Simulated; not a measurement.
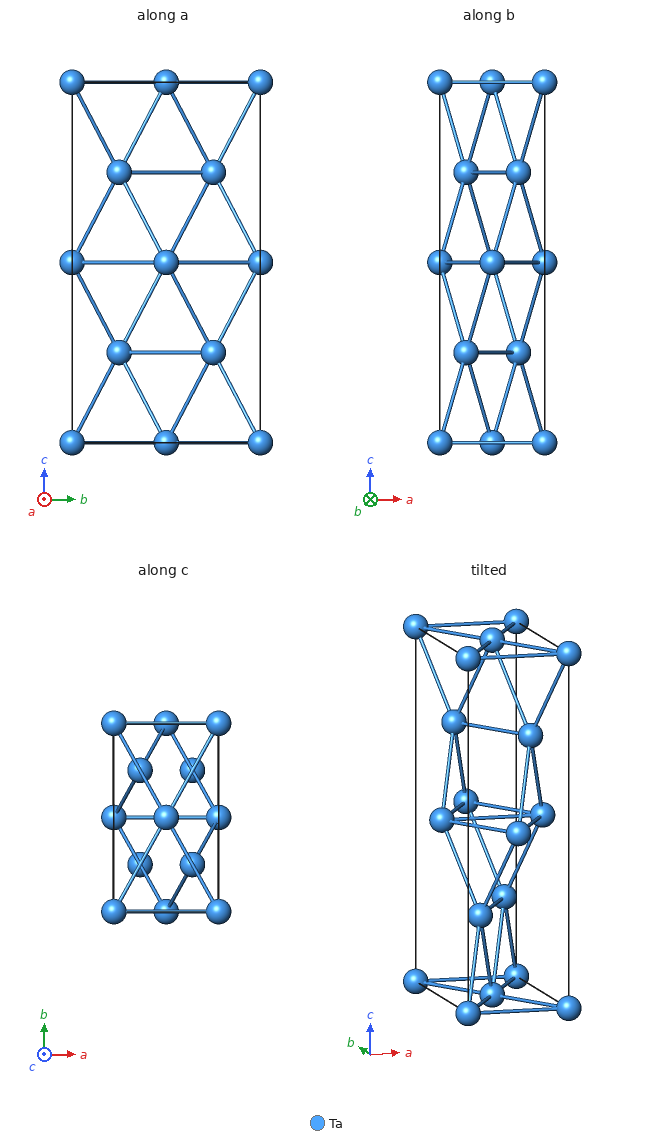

Drawn in the ball-and-stick manner and seen along the a axis, along the b axis, along the c axis and slightly off an axis. Lines trace the edges of the conventional unit cell.

Lattice parameters: a = 3.0150 Å, b = 5.4207 Å, c = 10.3750 Å, α = 90.000°, β = 90.000°, γ = 90.000°.

Express the structure as a CIF in P1 with every atom of the cell.

```cif
data_structure
_symmetry_space_group_name_H-M 'P 1'
_symmetry_Int_Tables_number 1
_cell_length_a 3.0150
_cell_length_b 5.4207
_cell_length_c 10.3750
_cell_angle_alpha 90.000
_cell_angle_beta 90.000
_cell_angle_gamma 90.000
_cell_volume 169.56
loop_
_atom_site_label
_atom_site_type_symbol
_atom_site_fract_x
_atom_site_fract_y
_atom_site_fract_z
_atom_site_occupancy
Ta1 Ta 0.0000 0.5000 0.5000 1
Ta2 Ta 0.7500 0.2500 0.7500 1
Ta3 Ta 0.0000 0.0000 0.0000 1
Ta4 Ta 0.7500 0.7500 0.2500 1
Ta5 Ta 0.5000 0.5000 0.0000 1
Ta6 Ta 0.2500 0.2500 0.2500 1
Ta7 Ta 0.5000 0.0000 0.5000 1
Ta8 Ta 0.2500 0.7500 0.7500 1
```

The model was built from a structure type filled with this element by a generator (whether the element takes this form wasn't checked). Earlier steps of the study may have refined or changed the cell and positions. An electronic-structure calculation with the program was run on it.

At this level of theory the cell isn't at rest (stretched, at -17 GPa), so its distances can differ from those at equilibrium, the more so the softer the solid.

Time and hardware: the revPBE equation of state behind this (2 atoms in its input) took 13 s (wall time) on 2 threads of Arm Neoverse V1. The host was shared with other jobs. The program was a development build.
